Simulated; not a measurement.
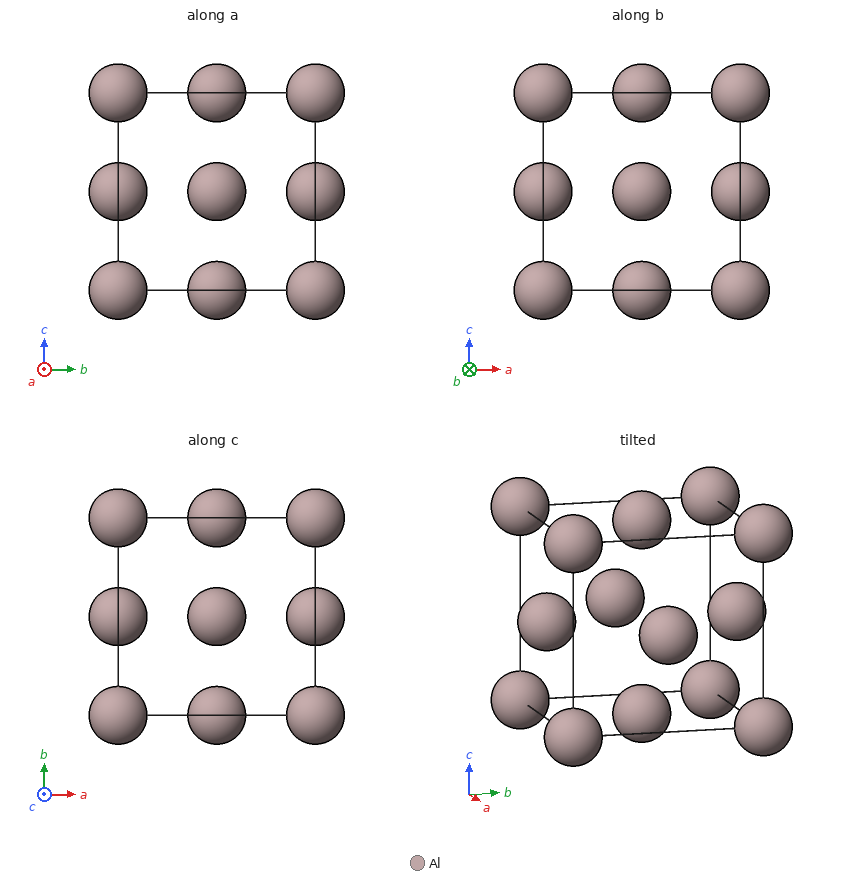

View along the a axis, along the b axis, along the c axis and slightly off an axis, drawn as a spheres-only model. The lines enclose the conventional unit cell; boundary atoms appear with their images.

Lattice parameters: a = 4.0409 Å, b = 4.0409 Å, c = 4.0409 Å, α = 90.000°, β = 90.000°, γ = 90.000°.

Q: Give the structure in the form of a CIF with its space group and independent sites.

A:
```cif
data_structure
_symmetry_space_group_name_H-M 'F m -3 m'
_symmetry_Int_Tables_number 225
_cell_length_a 4.0409
_cell_length_b 4.0409
_cell_length_c 4.0409
_cell_angle_alpha 90.000
_cell_angle_beta 90.000
_cell_angle_gamma 90.000
_cell_volume 65.98
loop_
_atom_site_label
_atom_site_type_symbol
_atom_site_symmetry_multiplicity
_atom_site_Wyckoff_symbol
_atom_site_fract_x
_atom_site_fract_y
_atom_site_fract_z
_atom_site_occupancy
Al1 Al 4 a 0.0000 0.5000 0.5000 1
```

Provenance: a structure type filled with this element by a generator (whether the element takes this form wasn't checked). Earlier steps of the study may have refined or changed the cell and positions. It was the input of a calculation with the program.

The PBE single point behind this took 48 s (wall time) on one thread of Arm Neoverse V1, with a peak memory of 0.74 GiB. Launch command: `dft run input.yaml --threads 1 --pin off --max-ram 2560MiB --backend cpu --events-out ev --progress --plain --runs-dir out`. The host was shared with other jobs. The program was a development build.
